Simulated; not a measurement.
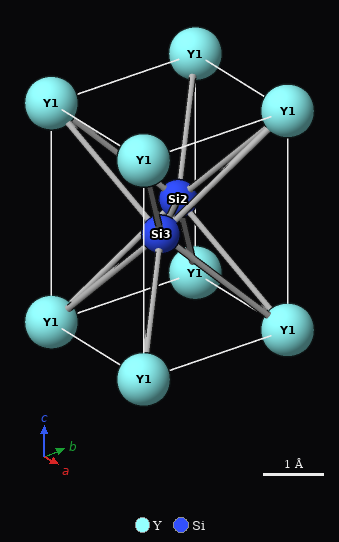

The input geometry of the first run (ball-and-stick view of the cell of the calculation, seen slightly off an axis; atoms are numbered from 1 in the order of the input). An atom can appear more than once, as a periodic image.

## Two runs on YSi2

System: YSi2 (3 atoms in the cell).
Method of the first run: DFT, PBE, plane waves, PAW, no spin polarisation.

The structure was built on a prototype by a generator; it need not be a known phase. Text and figures count atoms from 1; the logs count them from 0 in places.

### Input file, the first run
```yaml
crystal:
  lattice:
    - [3.994602326081, 3.012511109972e-11, 0.0]
    - [-1.997301163066, 3.459427092387, 0.0]
    - [0.0, 0.0, 3.805837242515]
  atoms:
    - { symbol: "Y", position: [-2.780264289769e-34, -1.759053670861e-34, 0.0] }
    - { symbol: Si, position: [0.3333333333333, 0.6666666666667, 0.5] }
    - { symbol: Si, position: [0.6666666666667, 0.3333333333333, 0.5] }
basis:
  ecutwfc: 420
  ecutrho_ratio: 4
kpoints:
  mp_grid: { grid: [8, 8, 6] }
hamiltonian:
  xc: pbe
scf:
  occupations: { method: gaussian, width: 0.05 }
  algorithm: density_mixing
output:
  forces: true
  stress: true
```

Command:
```bash
dft run input.yaml --threads 4 --pin off --max-ram 8192MiB --backend cpu --events-out ev --progress --plain --runs-dir out
```

Hardware: 4 threads of Arm Neoverse V1, 24 GiB of memory available, shared host.

### Output, shortened to warnings, some set-up lines, iterations and results (the first run)
```
Basis set: ecut = 420 eV, 1021 PW (Γ), exchange–correlation on 54×54×54 points (8 copies of the dense FFT grid, shifted against one another)
Symmetry: 24 space group operations
k-points: 40 of 384
Initial density: superposition of atomic densities (neutral atoms: chi_scale 0, normalization atom), corrected by the library's trained network
[...]
SCF iter   1: F=—  HF=-5121.736021 eV  |F-HF|=—  |Δ(HF+E_count)|=         —  Δρ=1.42e-3  dr2=8.39e-4  ethr=1.77e-3  ⟨swp⟩=5.3  Hψ=3293  notcnv=0
SCF iter   2: F=—  HF=-5121.735688 eV  |F-HF|=—  |Δ(HF+E_count)|=   3.33e-4  Δρ=7.11e-4  dr2=1.84e-4  ethr=4.42e-6  ⟨swp⟩=2.2  Hψ=1219  notcnv=0
SCF iter   3: F=—  HF=-5121.735709 eV  |F-HF|=—  |Δ(HF+E_count)|=   2.07e-5  Δρ=2.95e-4  dr2=3.45e-5  ethr=9.68e-7  ⟨swp⟩=2.3  Hψ=792  notcnv=0
SCF iter   4: F=—  HF=-5121.735747 eV  |F-HF|=—  |Δ(HF+E_count)|=   3.84e-5  Δρ=3.16e-5  dr2=8.52e-7  ethr=1.81e-7  ⟨swp⟩=2.1  Hψ=667  notcnv=0
SCF iter   5: F=-5121.735747 eV  HF=-5121.735747 eV  |F-HF|=6.17e-8  |Δ(HF+E_count)|=   9.01e-8  Δρ=8.82e-6  dr2=9.00e-8  ethr=4.48e-9  ⟨swp⟩=2.0  Hψ=769  notcnv=0
SCF iter   6: F=-5121.735747 eV  HF=-5121.735747 eV  |F-HF|=4.37e-10  |Δ(HF+E_count)|=   3.20e-8  Δρ=2.09e-6  dr2=2.55e-9  ethr=4.73e-10  ⟨swp⟩=2.4  Hψ=1879  notcnv=0
SCF 1 converged in 6 iterations: F = -5121.735747 eV  dr2 = 2.55e-9
SCF converged after 6 iterations
Free energy (F): -5121.735747 eV
Harris-Foulkes:  -5121.735747 eV  (|F-HF|=4.37e-10)
Internal energy: -5121.732904 eV  (E = F + TS)
E sigma→0 (E₀):  -5121.734326 eV
Entropy (-TS):   -0.002843 eV (-0.948 meV/atom)
Fermi energy:    12.075247 eV
--- Per-component energies (eV) ---
  E_band       = -45.774199
  E_kinetic    = 395.295693
  E_local      = -568.816942  (includes V_loc(G=0)·N_el)
  E_nonlocal   = 101.907692
  E_hartree    = 191.607654
  E_xc         = -288.456780
  E_vxc        = -299.031002  (∫ρ·V_xc dr)
  E_paw        = -3851.143742  (= ΣΔE_a)
  E_vpaw       = -58.345217  (= ΣTr[D̂ρ^β])
  E_aug_tail   = 0.000015  (compensation charges beyond the density's cutoff)
  E_ewald      = -1102.126495
  E_smearing   = -0.002843  (= −TS)
  E_closure    = -0.000000  (closes the sum)
  Σ components = -5121.735747   (vs F -5121.735747, Δ=0.00e0)
--- Forces (eV/Å), atoms counted from 1 ---
  atom   1  Y      0.00000000     0.00000000     0.00000000
  atom   2  Si    -0.00000000     0.00000000     0.00000000
  atom   3  Si     0.00000000    -0.00000000     0.00000000
  max |Σ_I F_I| component: 3.70e-17 eV/Å
--- Stress (GPa, compression-positive) ---
        9.061276       0.000000       0.000000
        0.000000       9.061276      -0.000000
        0.000000      -0.000000       8.981736
  P = ⅓ Tr σ = 9.0348 GPa (90.348 kbar)
```

The input of the second run differs as follows (lines with − go, lines with + come):
```diff
-    - [3.994602326081, 3.012511109972e-11, 0.0]
-    - [-1.997301163066, 3.459427092387, 0.0]
-    - [0.0, 0.0, 3.805837242515]
+    - [3.8278486747, 0.0, 0.0]
+    - [-1.9139243374, 3.3150141941, 0.0]
+    - [0.0, 0.0, 4.1446493288]
-    - { symbol: "Y", position: [-2.780264289769e-34, -1.759053670861e-34, 0.0] }
-    - { symbol: Si, position: [0.3333333333333, 0.6666666666667, 0.5] }
-    - { symbol: Si, position: [0.6666666666667, 0.3333333333333, 0.5] }
+    - { symbol: "Y", position: [0.0, 0.0, 0.0] }
+    - { symbol: Si, position: [0.3333333333, 0.6666666667, 0.5] }
+    - { symbol: Si, position: [0.6666666667, 0.3333333333, 0.5] }
-  algorithm: density_mixing
+  eigenvalues: true
```

Predict how the results change.

With the same functional and potentials, the second run lies 70.4 meV per atom higher. The pressure goes from 9.03 to 12.34 GPa. The SCF takes 7 iterations against 6. The plane waves at Γ go from 1021 to 1033.

### Output, shortened to warnings, some set-up lines, iterations and results (the second run)
```
Basis set: ecut = 420 eV, 1033 PW (Γ), exchange–correlation on 54×54×60 points (8 copies of the dense FFT grid, shifted against one another)
Symmetry: 24 space group operations
k-points: 40 of 384
Initial density: superposition of atomic densities (neutral atoms: chi_scale 0, normalization atom), corrected by the library's trained network
[...]
SCF iter   1: F=—  HF=-5121.524921 eV  |F-HF|=—  |Δ(HF+E_count)|=         —  Δρ=1.61e-3  dr2=1.60e-3  ethr=1.77e-3  ⟨swp⟩=5.3  Hψ=3314  notcnv=0
SCF iter   2: F=—  HF=-5121.524497 eV  |F-HF|=—  |Δ(HF+E_count)|=   4.25e-4  Δρ=9.51e-4  dr2=3.90e-4  ethr=8.42e-6  ⟨swp⟩=2.0  Hψ=1085  notcnv=0
SCF iter   3: F=—  HF=-5121.524579 eV  |F-HF|=—  |Δ(HF+E_count)|=   8.25e-5  Δρ=3.36e-4  dr2=2.04e-4  ethr=2.05e-6  ⟨swp⟩=1.0  Hψ=551  notcnv=0
SCF iter   4: F=—  HF=-5121.524527 eV  |F-HF|=—  |Δ(HF+E_count)|=   5.23e-5  Δρ=9.16e-5  dr2=1.14e-5  ethr=1.07e-6  ⟨swp⟩=2.2  Hψ=684  notcnv=0
SCF iter   5: F=—  HF=-5121.524540 eV  |F-HF|=—  |Δ(HF+E_count)|=   1.32e-5  Δρ=2.28e-5  dr2=4.66e-7  ethr=5.98e-8  ⟨swp⟩=2.3  Hψ=733  notcnv=0
SCF iter   6: F=—  HF=-5121.524540 eV  |F-HF|=—  |Δ(HF+E_count)|=   4.53e-8  Δρ=1.22e-5  dr2=2.45e-7  ethr=5.26e-10  ⟨swp⟩=6.8  Hψ=2718  notcnv=0
SCF iter   7: F=-5121.524540 eV  HF=-5121.524540 eV  |F-HF|=2.49e-8  |Δ(HF+E_count)|=   6.20e-8  Δρ=4.33e-6  dr2=3.12e-8  ethr=5.26e-10  ⟨swp⟩=2.9  Hψ=1872  notcnv=0
SCF 1 converged in 7 iterations: F = -5121.524540 eV  dr2 = 3.12e-8
SCF converged after 7 iterations
Free energy (F): -5121.524540 eV
Harris-Foulkes:  -5121.524540 eV  (|F-HF|=2.49e-8)
Internal energy: -5121.521383 eV  (E = F + TS)
E sigma→0 (E₀):  -5121.522961 eV
Entropy (-TS):   -0.003157 eV (-1.052 meV/atom)
Fermi energy:    12.228984 eV
--- Per-component energies (eV) ---
  E_band       = -47.454988
  E_kinetic    = 396.746558
  E_local      = -567.897330  (includes V_loc(G=0)·N_el)
  E_nonlocal   = 102.662423
  E_hartree    = 189.634025
  E_xc         = -288.956724
  E_vxc        = -299.670917  (∫ρ·V_xc dr)
  E_paw        = -3851.438448  (= ΣΔE_a)
  E_vpaw       = -58.564776  (= ΣTr[D̂ρ^β])
  E_aug_tail   = 0.000015  (compensation charges beyond the density's cutoff)
  E_ewald      = -1102.271901
  E_smearing   = -0.003157  (= −TS)
  E_closure    = 0.000000  (closes the sum)
  Σ components = -5121.524540   (vs F -5121.524540, Δ=0.00e0)
--- Forces (eV/Å), atoms counted from 1 ---
  atom   1  Y      0.00000000     0.00000000     0.00000000
  atom   2  Si     0.00000000     0.00000000     0.00000000
  atom   3  Si     0.00000000    -0.00000000     0.00000000
  max |Σ_I F_I| component: 1.85e-17 eV/Å
--- Stress (GPa, compression-positive) ---
       18.227045      -0.000000       0.000000
        0.000000      18.227045       0.000000
        0.000000       0.000000       0.567905
  P = ⅓ Tr σ = 12.3407 GPa (123.407 kbar)
```

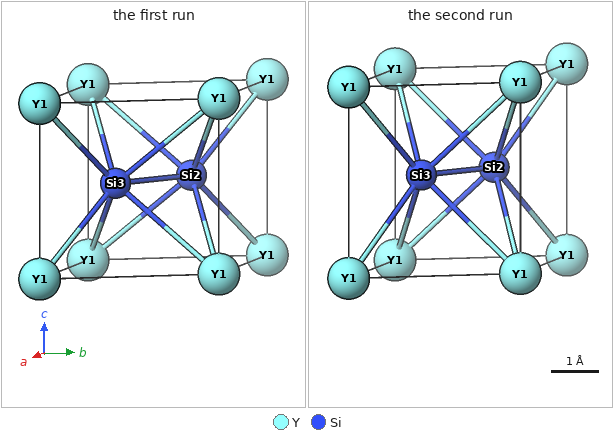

The two input geometries at one scale (ball-and-stick view of the cell of the calculation, seen slightly off an axis). The atoms keep their places relative to the cell (all moves are under 0.005 Å). The drawn cell changes at constant volume: a = b 3.995 → 3.828 Å (−4.2 %), c 3.806 → 4.145 Å (+8.9 %). Among the contacts that change: Si2–Si3 2.306 → 2.210 Å, Y1–Si2 2.990 → 3.030 Å.

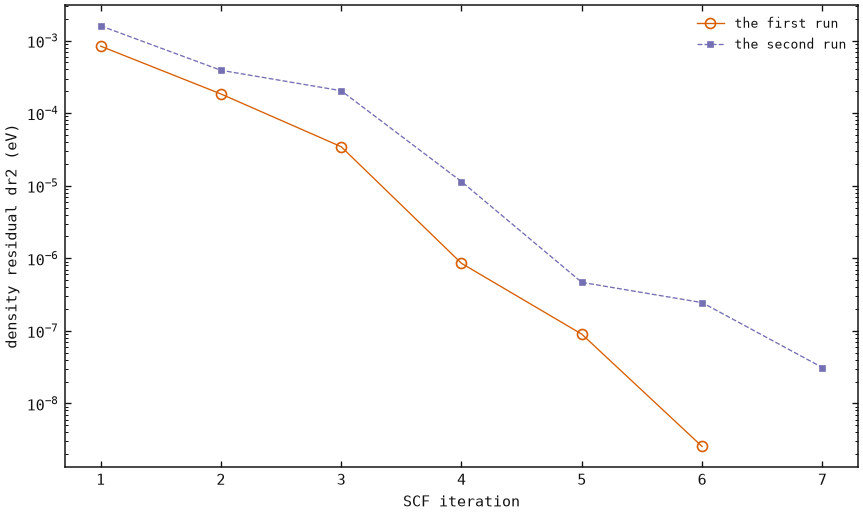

Convergence of the two runs: density residual dr2 against the SCF iteration. The first run takes 6 iterations in all, and the second run takes 7.

### The two runs side by side

```tsv
quantity	the first run	the second run
outcome	converged	converged
free energy per atom (eV)	−1707.2452	−1707.1748
energy per atom, smearing taken to zero (eV)	−1707.2448	−1707.1743
pressure (GPa)	9.03	12.34
largest force (eV/Å)	0.000	0.000
SCF iterations	6	7
irreducible k-points	40	40
plane waves at Γ	1021	1033
gap on the mesh (eV)	–	0.00
wall time (shared host)	0.6 s	0.75 s
```

For the first run: The cell is under a pressure of 9.0 GPa at this level, so it is not at its volume of zero pressure.
